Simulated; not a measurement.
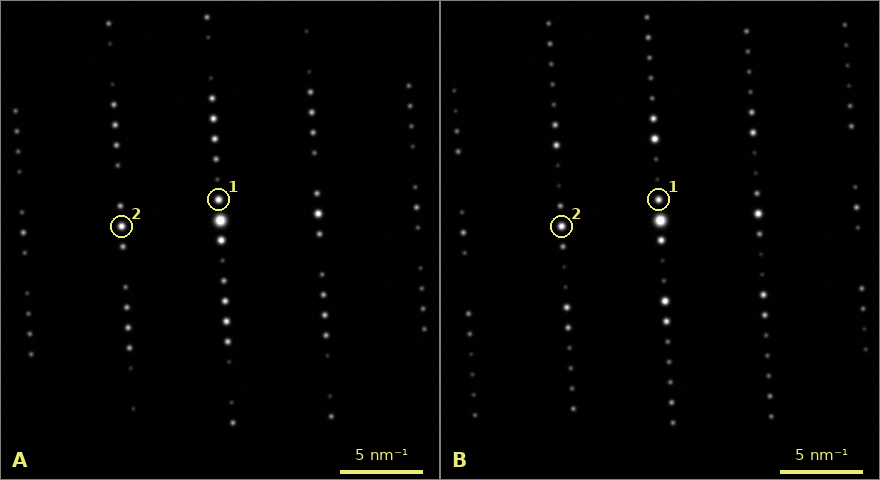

Kinematic electron diffraction patterns (300 kV, B = 0.5 Å², same scale) along [110] of the run's own cell, for the start and the end of one relaxation of NaNbSe2 with DFT, PAW plane waves, pbe. k mesh 9×9×2. The start is a generated model structure, and the relaxation ends in the nearest stationary point of its symmetry, not necessarily the ground state. Spot 1 is 0 0 -2 and spot 2 is -1 1 0 in both.

Start structure:

```
CELL_PARAMETERS angstrom
1.65419 2.86514 0.00000
-1.65419 2.86514 0.00000
0.00000 0.00000 16.04245
ATOMIC_POSITIONS crystal
Se 0.33330 0.33340 0.15300
Se 0.66660 0.66670 0.65300
Se 0.33330 0.33340 0.34700
Se 0.66670 0.66670 0.84700
Na 0.00000 0.00000 0.00000
Na 0.00000 0.00000 0.50000
Nb 0.00000 0.00000 0.25000
Nb 0.00000 0.00000 0.75000
```

Question: Which pattern belongs to the start structure, and which to the relaxed one?

Answer: A is the start: its cell gives d(1) = 8.021 Å, d(2) = 1.654 Å and an angle of 90.0°. The spot positions hardly differ, so the intensities decide: those computed from the start structure match A, and B is the relaxed structure.

Question: Name reflections whose intensity changes strongly on relaxation.

Answer: 0 0 16 comes into sight; 0 0 18 goes from 0.66 to 9.7 % of the strongest spot; 0 0 12 goes from 29 to 3.7 % of the strongest spot; 0 0 6 goes from 14 to 1.5 % of the strongest spot.

Question: Summarise the relaxation behind the change.

Answer: The cell was held fixed; with the mean shift removed, the atoms moved by up to 0.19 Å relative to the cell; the space group stayed P6_3/mmc (No. 194); the free energy fell by 150 meV an atom.

The run behind this (8 atoms in its input) needed 74 s on 2 threads (processor not recorded). Command: `dft run input.yaml --threads 2 --pin off --max-ram 2560MiB --backend cpu --events-out ev --progress --plain --runs-dir out`. The program was a development build.
